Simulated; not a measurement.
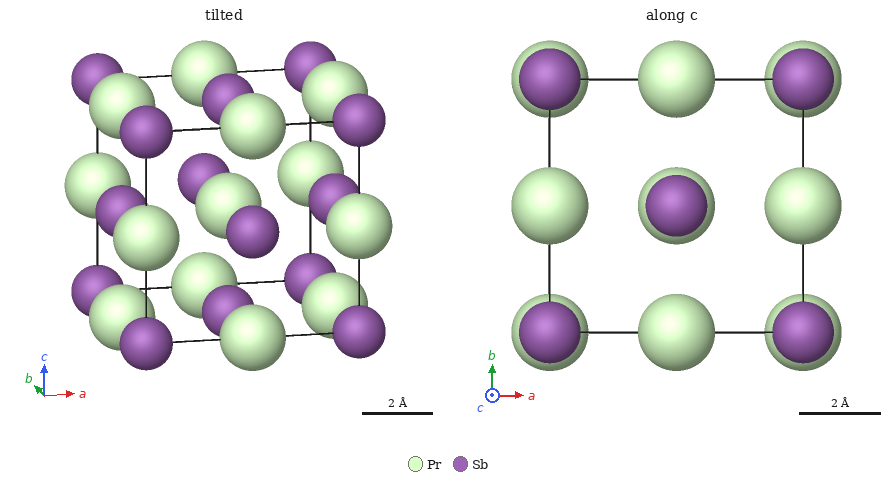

This spheres-only model is shown slightly off an axis and along the c axis. One conventional unit cell is outlined, and atoms on its boundary appear in each equivalent place.

- The structure is one of PrSb.
- The structure has Fm-3m (No. 225) symmetry and a face-centred cubic lattice.
- The structure is of the kind named rock salt (NaCl type).
- Counting shared atoms by their share gives 4 Pr, 4 Sb, or 8 atoms.
- Pr is coordinated by six Sb in an octahedral arrangement at about 3.1 Å. Around each Sb lie six Pr in an octahedral arrangement at about 3.1 Å.

Origin of the cell: a structure type known for this compound. The cell was then strained or its atoms displaced on purpose. A calculation with the program used it as input.

The PBEsol single point behind this (2 atoms in its input) took 9.2 s (wall time) on 4 threads (processor not recorded). The program was a development build.
